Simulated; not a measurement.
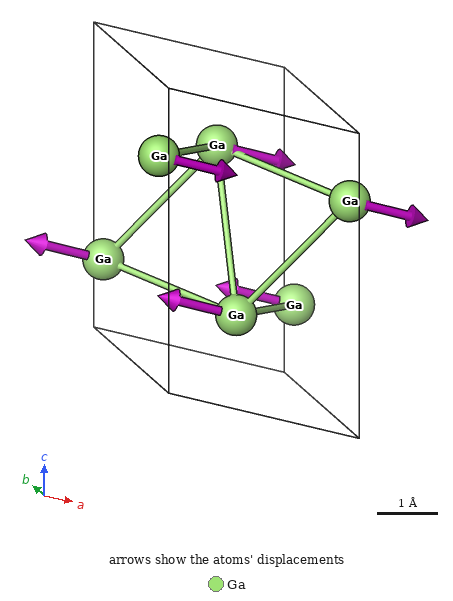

One vibrational mode of crystalline Ga (a generated structure) at the zone centre. The purple arrows give the relative displacements of the atoms. The picture is a ball-and-stick view of the conventional cell (2 times the calculation's cell), seen slightly off an axis. Lengths and directions refer to the drawn axes.

All numbers below come from DFT PBE, scalar-relativistic, plane waves, PAW. Set-up: plane-wave cutoff 420 eV; k-point mesh 20 × 20 × 12; occupations fermi dirac; smearing width 0.15 eV; no spin polarisation.

The frequencies depend somewhat on the k-mesh and the smearing.

Q: Describe the mode and give its frequency.

A: This is the B_g mode at 0.93 THz, the lowest optical level, Raman-active by symmetry. All motion is along a; atoms of one kind move against one another, with no net shift of their sublattice.

Time and hardware: the PBE phonon run behind this needed 7.8 min of wall time on one thread of Arm Neoverse V1, with a peak memory of 2 GiB. The host was shared, and the program was a development build.
